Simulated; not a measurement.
## Wannier-function calculation of GeSe

- system: GeSe (Fm-3m, 2 atoms in the cell)
- method: maximally localised Wannier functions of PBE bands, plane waves, PAW, no spin polarisation

The structure was built on a prototype by a generator. The geometry comes from this level: r2SCAN. It belongs to a series of runs on one base structure; here: anion p. Figures and captions count atoms from 1; the log counts them from 0 in places.

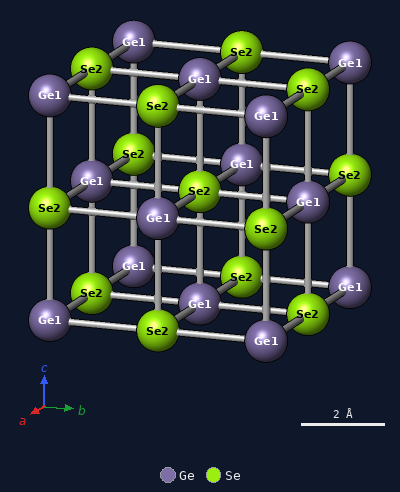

Figure 1. The structure (ball-and-stick view of the cell 4 times as large as that of the calculation, set on its symmetry axes, seen slightly off an axis; atoms are numbered from 1 in the order of the input). An atom can appear more than once, as a periodic image. Near neighbours in the periodic cell (some may lie outside the picture): Ge has 6 Se at 2.81 Å; Se has 6 Ge at 2.81 Å.

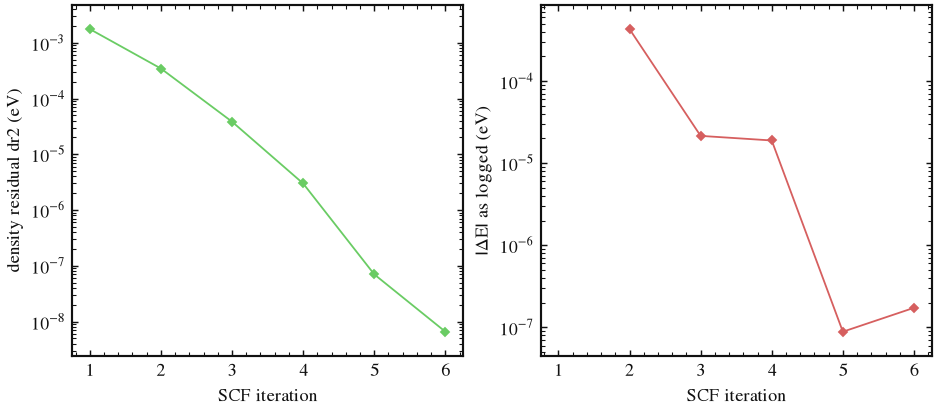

Figure 2. Convergence of the self-consistent field: density residual dr2 and size of the energy change against the SCF iteration. The residual falls at every step.

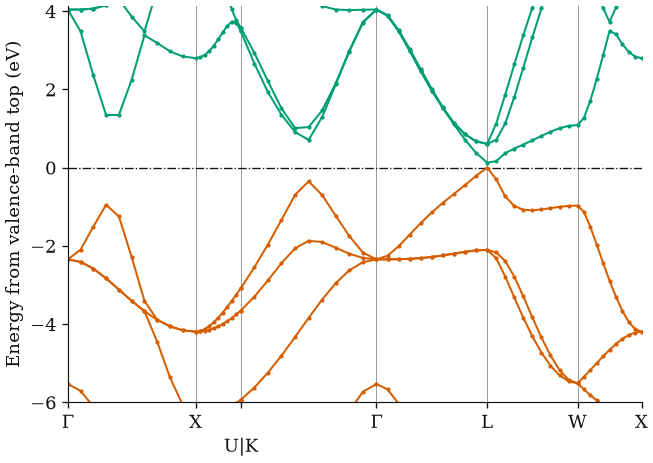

Figure 3. Band structure along Γ–X–U|K–Γ–L–W–X, with energies from the valence-band top. There is a gap of 0.13 eV on this path, direct, at L.

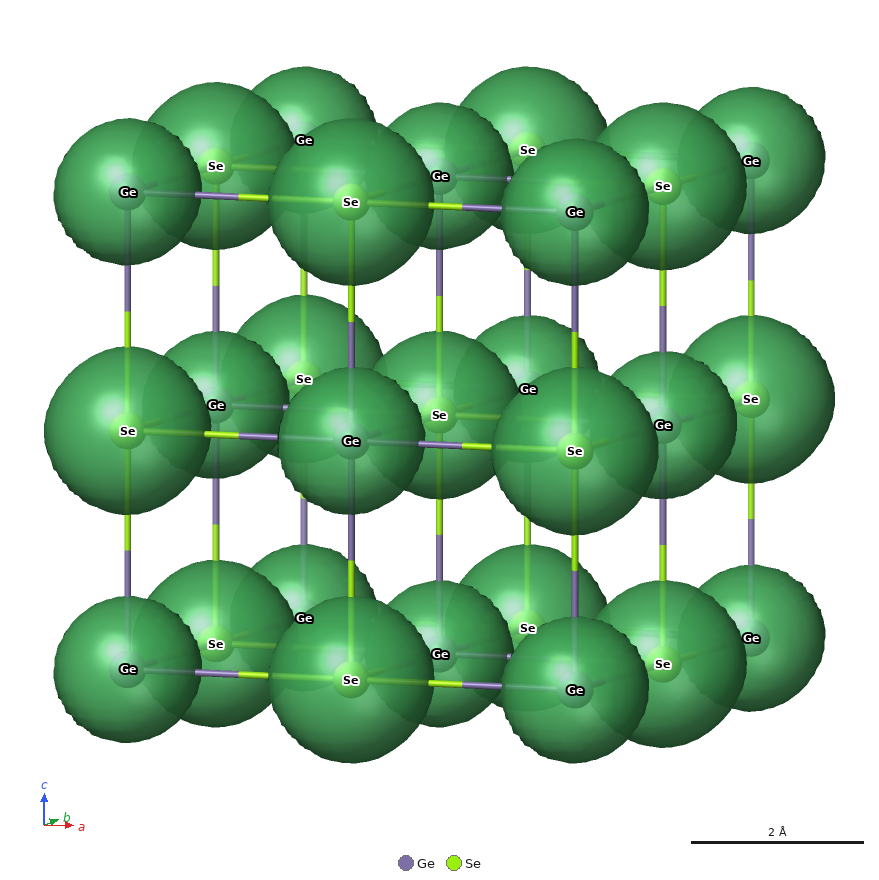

Figure 4. Isosurface of the valence pseudo-density at 0.6 e/Å³ (green), seen slightly off an axis. Sticks mark near contacts. The outline is the cell set on symmetry axes. At this value the density breaks into separate islands; it holds about 75 % of the electrons treated as valence (semicore included). It is pinched off along the Ge–Se (2.81 Å) contacts. On the grid the lowest density along these lines, outside the cores, is 0.27 e/Å³ (Ge–Se, 2.81 Å). The fields are those of the smooth PAW valence density.

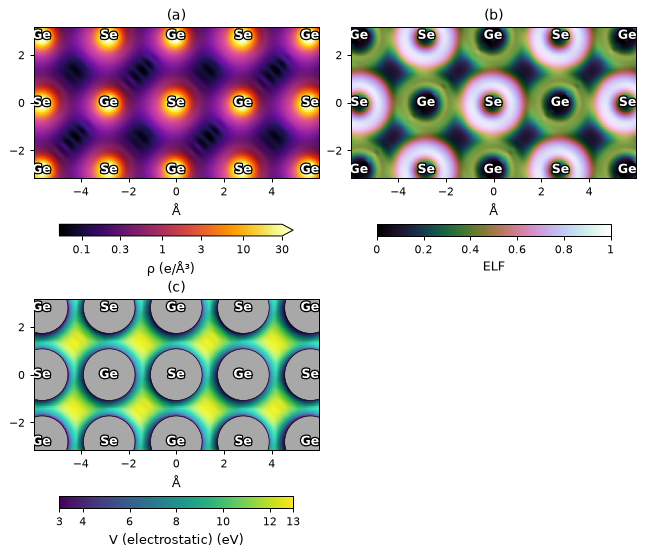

Figure 5. (a) valence charge density (pseudo); (b) electron localisation function; (c) electrostatic potential (local pseudopotential plus Hartree) felt by an electron on the (010) plane of the conventional cell. Grey discs, where drawn, cover atomic cores. Ge–Se (2.81 Å): the density is about 0.28 e/Å³ at the midpoint; the ELF peaks at about 0.80 in the valence shell of Se, 0.8 Å from its nucleus, and drops to about 0.40 between the two atoms. Away from the nuclei the density in this plane falls to 0.05 e/Å³ at its lowest. Outside the cores the potential energy rises away from the atoms and is highest about 2.0 Å from the nearest atoms; outside the discs it spans about 9 eV, and its zero is arbitrary.

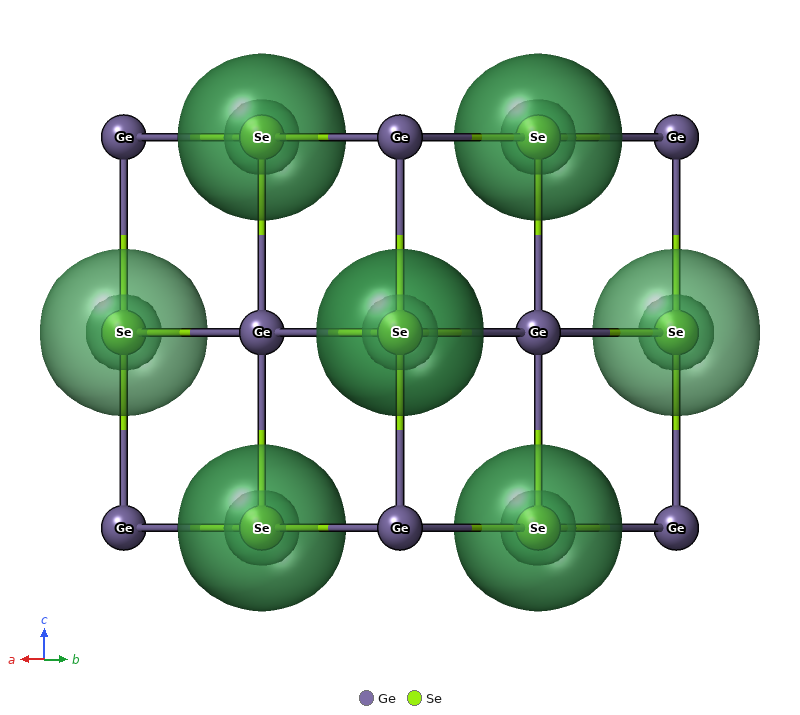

Figure 6. Isosurface of the ELF at 0.65 (green), seen along [110]. Only the valence region is drawn (cores and ρ < 0.01 e/Å³ removed). Sticks mark near contacts. The outline is the cell set on symmetry axes. Values along the shortest contacts: Ge–Se (2.81 Å): the ELF peaks at about 0.80 in the valence shell of Se, 0.8 Å from its nucleus, and drops to about 0.40 between the two atoms.

These pictures come from the run below.

The input
```yaml
crystal:
  lattice:
    - [0.0, 2.8108905625, 2.8108905625]
    - [2.8108905625, 0.0, 2.8108905625]
    - [2.8108905625, 2.8108905625, 0.0]
  atoms:
    - { symbol: Ge, position: [0.0, 0.0, 0.0] }
    - { symbol: Se, position: [0.5, 0.5, 0.5] }
kpoints:
  mp_grid: { grid: [6, 6, 6] }
  band_path:
    path:
      - [[0.0, 0.0, 0.0], [0.5, -2.221174425105e-34, 0.5], [0.625, 0.25, 0.625]]
      - [[0.375, 0.375, 0.75], [0.0, 0.0, 0.0], [0.5, 0.5, 0.5], [0.5, 0.25, 0.75], [0.5, -2.221174425105e-34, 0.5]]
    npoints: 10
hamiltonian:
  xc: pbe
scf:
  occupations: { method: fermi_dirac, width: 0.02 }
  n_extra_bands: 6
output:
  forces: false
  stress: false
  eigenvalues: true
  wannier:
    kmesh: [6, 6, 6]
    projections: [{ species: Se, l: p, shell: 4 }]
    minimise: true
    write_hr: true
    conv_tol: 1.0e-08
    max_iter: 3000
  write_density: true
  write_potential: true
  elf: true
  volumetric_format: npy
```

File wannier.win
```
! dft wannier90 interface
! projections by site (counted from 0) and shell: 1 4P
! states of the run's bands (counted from 1): combinations of 12-15
! their least projectability: 0.6714
num_bands = 3
num_wann  = 3
num_iter  = 2000
conv_tol = 1e-8
conv_window = 5
guiding_centres = true
write_hr = true

begin unit_cell_cart
Ang
                      0.0             2.8108905625             2.8108905625
             2.8108905625                      0.0             2.8108905625
             2.8108905625             2.8108905625                      0.0
end unit_cell_cart

begin atoms_frac
Ge                       0.0                      0.0                      0.0
Se                       0.5                      0.5                      0.5
end atoms_frac

mp_grid = 6 6 6
```

Run as:
```bash
dft run input.yaml --threads 4 --pin off --max-ram 3686MiB --backend cpu --events-out ev --progress --plain --runs-dir out
```

Log
```
scf.n_extra_bands = 6 over 15 filled bands (N_el = 30.0): the run solves 21 bands
Engine: dft, aarch64-unknown-linux-gnu
Pseudopotentials: kind: paw
Pseudopotential: Ge, paw, valence charge 14, recommended cutoff 420 eV (normal), Ge.paw
Pseudopotential: Se, paw, valence charge 16, recommended cutoff 420 eV (normal), Se.paw
Functional definition: PBE
  parameter kappa = 0.804
  parameter beta = 0.06672455060314922
  exchange = pbe_x(kappa = kappa, mu = beta*pi^2/3)
  correlation = pbe_c(beta = beta)
Crystal: 2 atoms, lattice volume = 44.418 Å³
Basis set: ecut = 420 eV, 893 PW (Γ)
Bands: 21, of which v1, the nominal top of the filled ones, is band 15 counted from 1 (14 counted from 0)
Symmetry: 48 space group operations
Space group: Fm-3m (ITA 225), of the structure as read, at distance tolerance 3.5e-5 Å
k-points: 16 of 216
Non-local potential: Ge, projectors of the file, l = 0: 2, l = 1: 2, l = 2: 3, l = 3: 1
Non-local potential: Se, projectors of the file, l = 0: 2, l = 1: 2, l = 2: 3, l = 3: 1
PAW form: soft (Blöchl's): semilocal exchange-correlation on the pseudo side does not see the compensation charge
PAW one-centre angular grid: Ge, 590 points (default); XC on 64 Gauss nodes
PAW one-centre angular grid: Se, 590 points (default); XC on 64 Gauss nodes
Initial density: superposition of atomic densities (neutral atoms: chi_scale 0, normalization atom), corrected by the library's trained network
Initial wavefunctions: pseudopotential atomic-orbital guess
Functional: x = pbe(κ = 0.804, μ = 0.2195149727645171), c = pbe(β = 0.06672455060314922)
SCF iter   1: F=—  HF=-9764.492089 eV  |F-HF|=—  |Δ(HF+E_count)|=         —  Δρ=1.67e-3  dr2=1.76e-3  ethr=1.77e-3  ⟨swp⟩=6.0  Hψ=1488  notcnv=0
preconditioner: auto → none  [insulator: Δε(μ)=0.120 eV  Ē_g=12.163 eV  σ=0.020 eV  W_gap=0.90  n_scr=14 (ndim 8)  ℏωp=17.6 eV  f_vac=0.008  D(μ)=0.17/eV (n_scr^D=0)  ε∞_Penn≈3.1]
SCF iter   2: F=—  HF=-9764.491659 eV  |F-HF|=—  |Δ(HF+E_count)|=   4.30e-4  Δρ=7.30e-4  dr2=3.45e-4  ethr=5.88e-6  ⟨swp⟩=2.6  Hψ=754  notcnv=0  defer=26
SCF iter   3: F=—  HF=-9764.491637 eV  |F-HF|=—  |Δ(HF+E_count)|=   2.15e-5  Δρ=3.16e-4  dr2=3.84e-5  ethr=1.15e-6  ⟨swp⟩=2.0  Hψ=485  notcnv=0  defer=26
SCF iter   4: F=—  HF=-9764.491618 eV  |F-HF|=—  |Δ(HF+E_count)|=   1.89e-5  Δρ=8.59e-5  dr2=2.99e-6  ethr=1.28e-7  ⟨swp⟩=2.1  Hψ=475  notcnv=0  defer=26
iter 5 did not close the SCF: its close was put off for the readings that it lacked (scf_convergence_deferred on its scf_iter line)
SCF iter   5: F=-9764.491618 eV  HF=-9764.491618 eV  |F-HF|=1.42e-7  |Δ(HF+E_count)|=   8.85e-8  Δρ=2.03e-5  dr2=7.01e-8  ethr=9.95e-9  ⟨swp⟩=2.0  Hψ=550  notcnv=0  defer=26
SCF iter   6: F=-9764.491619 eV  HF=-9764.491619 eV  |F-HF|=1.52e-8  |Δ(HF+E_count)|=   1.73e-7  Δρ=6.03e-6  dr2=6.56e-9  ethr=2.34e-10  ⟨swp⟩=4.7  Hψ=1144  notcnv=0
SCF 1 converged in 6 iterations: F = -9764.491619 eV  dr2 = 6.56e-9
  greatest PAW one-centre occupation: 1.000 electrons in one spin orbital (limit 2), on the Se atom at site 1 (counted from 0), in its partial waves of l = 2
NSCF: frozen V_eff on 62 k-points
NSCF: frozen V_eff on 19 k-points
WARN: eigensolver did not converge in 2 slots of this pass, the one above among them; of largest residual over every band (k=15): 1 band(s) unlocked (lowest unlocked band 20, counted from 0; max residual 1.95e-3 eV among the unlocked bands, 1.95e-3 eV over every band); of lowest unlocked band (k=12): band 20
the Wannier pass solved 19 of the 216 points of its mesh, and has the states at the others by symmetry: states obtained by the crystal's operations at points that were solved too leave a residual of 2.38e-13 eV (read by the count's bands and the next), within 4.17e-6 eV
SCF converged after 6 iterations
Free energy (F): -9764.491619 eV
Harris-Foulkes:  -9764.491619 eV  (|F-HF|=1.52e-8)
Internal energy: -9764.491369 eV  (E = F + TS)
E sigma→0 (E₀):  -9764.491494 eV
Entropy (-TS):   -0.000249 eV (-0.125 meV/atom)
Fermi energy:    9.731832 eV
--- Per-component energies (eV) ---
  E_band       = -505.514592
  E_kinetic    = 227.247761
  E_local      = -4545.791269  (includes V_loc(G=0)·N_el)
  E_nonlocal   = -181.987185
  E_hartree    = 2120.541307
  E_xc         = -179.556412
  E_vxc        = -162.256624  (∫ρ·V_xc dr)
  E_paw        = -3925.635286  (= ΣΔE_a)
  E_vpaw       = -83.815501  (= ΣTr[D̂ρ^β])
  E_aug_tail   = -0.000182  (compensation charges beyond the density's cutoff)
  E_ewald      = -3279.310103
  E_smearing   = -0.000249  (= −TS)
  E_closure    = 0.000000  (closes the sum)
  Σ components = -9764.491619   (vs F -9764.491619, Δ=0.00e0)
--- Band table (eV; the first three rows and the last of 16) ---
  k-point 0: bands = ["-38.4313", "-38.4313", "-38.4296", "-38.4296", "-38.4296", "-15.5272", "-15.5272", "-15.5251", "-15.5251", "-15.5251", "-5.2636", "4.1353", "7.3207", "7.3207", "7.3207", "13.7101", "13.7101", "13.7101", "15.6373", "15.6373", "15.6373"]
  k-point 1: bands = ["-38.4313", "-38.4313", "-38.4296", "-38.4296", "-38.4296", "-15.5279", "-15.5279", "-15.5248", "-15.5240", "-15.5240", "-4.9941", "2.9535", "7.3411", "7.3411", "8.0534", "12.4819", "12.4819", "12.5318", "15.7327", "16.3602", "16.3602"]
  k-point 2: bands = ["-38.4313", "-38.4313", "-38.4295", "-38.4295", "-38.4295", "-15.5294", "-15.5294", "-15.5244", "-15.5216", "-15.5216", "-4.3001", "1.0867", "7.4527", "7.4527", "8.9200", "10.9108", "10.9269", "10.9269", "17.0063", "18.3369", "18.3369"]
  k-point 15: bands = ["-38.4314", "-38.4311", "-38.4296", "-38.4293", "-38.4292", "-15.5353", "-15.5261", "-15.5253", "-15.5206", "-15.5182", "-3.4075", "1.4879", "3.6757", "4.7280", "7.5384", "12.1367", "13.9910", "15.8231", "15.9135", "18.7602", "21.8734"]
Wannier search: line search 1 of at most 3000: gauge-dependent spread (as the search counts it) 0.1609501 Å², largest recent change 3.9e-3 Å² and fall left 2.7e-6 Å² against conv_tol 1.0e-8 Å², 0 stops escaped
```

File rho_z.tsv
```
# z_ang	rho[e/angstrom^3]
# format = dft-planar-average/11
# lattice	0.000000000	2.810890563	2.810890563
# lattice	2.810890563	0.000000000	2.810890563
# lattice	2.810890563	2.810890563	0.000000000
# sites	2
# site	32	0.000000000	0.000000000	0.000000000
# site	34	2.810890563	2.810890563	2.810890563
0.000000	1.391689e0
0.147230	1.221799e0
0.294459	8.568810e-1
0.441689	5.379941e-1
0.588918	3.576224e-1
0.736148	2.813542e-1
0.883378	2.582058e-1
1.030607	2.637336e-1
1.177837	2.994891e-1
1.325067	3.837857e-1
1.472296	5.503679e-1
1.619526	8.260445e-1
1.766755	1.166531e0
1.913985	1.418214e0
2.061215	1.418214e0
2.208444	1.166531e0
2.355674	8.260445e-1
2.502903	5.503679e-1
2.650133	3.837857e-1
2.797363	2.994891e-1
2.944592	2.637336e-1
3.091822	2.582058e-1
3.239051	2.813542e-1
3.386281	3.576224e-1
3.533511	5.379941e-1
3.680740	8.568810e-1
3.827970	1.221799e0
```

File v_z.tsv
```
# z_ang	v_es[eV]	v_tot[eV]
# format = dft-planar-average/11
# xc	pbe
# density_cutoff_ev	1680
# datasets	Ge=:simpson_from_first_knot:soft	Se=:simpson_from_first_knot:soft
# lattice	0.000000000	2.810890563	2.810890563
# lattice	2.810890563	0.000000000	2.810890563
# lattice	2.810890563	2.810890563	0.000000000
# sites	2
# site	32	0.000000000	0.000000000	0.000000000
# site	34	2.810890563	2.810890563	2.810890563
0.000000	3.772913e0	-6.052108e0
0.147230	3.923584e0	-5.891986e0
0.294459	4.345655e0	-5.436425e0
0.441689	4.957901e0	-4.762709e0
0.588918	5.652357e0	-3.988678e0
0.736148	6.298621e0	-3.288811e0
0.883378	6.707854e0	-2.901387e0
1.030607	6.823516e0	-2.862377e0
1.177837	6.761581e0	-3.021239e0
1.325067	6.682331e0	-3.241161e0
1.472296	6.681100e0	-3.433571e0
1.619526	6.722105e0	-3.590320e0
1.766755	6.760857e0	-3.709155e0
1.913985	6.783017e0	-3.772671e0
2.061215	6.783017e0	-3.772671e0
2.208444	6.760857e0	-3.709155e0
2.355674	6.722105e0	-3.590320e0
2.502903	6.681100e0	-3.433571e0
2.650133	6.682331e0	-3.241161e0
2.797363	6.761581e0	-3.021239e0
2.944592	6.823516e0	-2.862377e0
3.091822	6.707854e0	-2.901387e0
3.239051	6.298621e0	-3.288811e0
3.386281	5.652357e0	-3.988678e0
3.533511	4.957901e0	-4.762709e0
3.680740	4.345655e0	-5.436425e0
3.827970	3.923584e0	-5.891986e0
```

File wannier.spreads.toml
```
omega_i_ang2 = 11.050525262690861
omega_d_ang2 = 0.000000000000000000000000012650295760325716
omega_od_ang2 = 0.1609471915569946
omega_total_ang2 = 11.211472454247856
least_projectability = 0.671424532695907
b_vectors_match_mmn = true
n_iter = 7
converged = true
rejected_fitted_steps = 0

[[wannier]]
r = [2.810890562499998, 2.810890562499999, 2.8108905624999903]
spread = 3.737157484736347

[[wannier]]
r = [2.810890562499996, 2.8108905624999947, 2.810890562499993]
spread = 3.737157484743328

[[wannier]]
r = [2.8108905625000014, 2.810890562500003, 2.8108905624999956]
spread = 3.7371574847682467

[[curvature_check]]
after_line_search = 7
omega_tilde_before_ang2 = 0.1609471915569946
krylov_steps = 12
lowest_ritz_value_ang2 = 0.23668808568933516
residual_ang2 = 1.5584869786435998e-9
settled = true
outcome = "no-negative-curvature"
```

Key numbers

```csv
quantity,value
outcome,converged
space group (tolerance 0.01 Å),Fm-3m (225)
electrons treated,30
free energy,−9764.4916 eV
total spread of the Wannier functions,11.211 Å²
Fermi energy,9.732 eV
band gap,0.13 eV
hardware,"4 threads of Arm Neoverse V1, 24 GiB of memory available, shared host"
wall time,1.4 s (CPU time 4.5 s)
peak memory,0.34 GiB
```

Remarks

Warnings of the run: the eigensolver left some states unconverged.
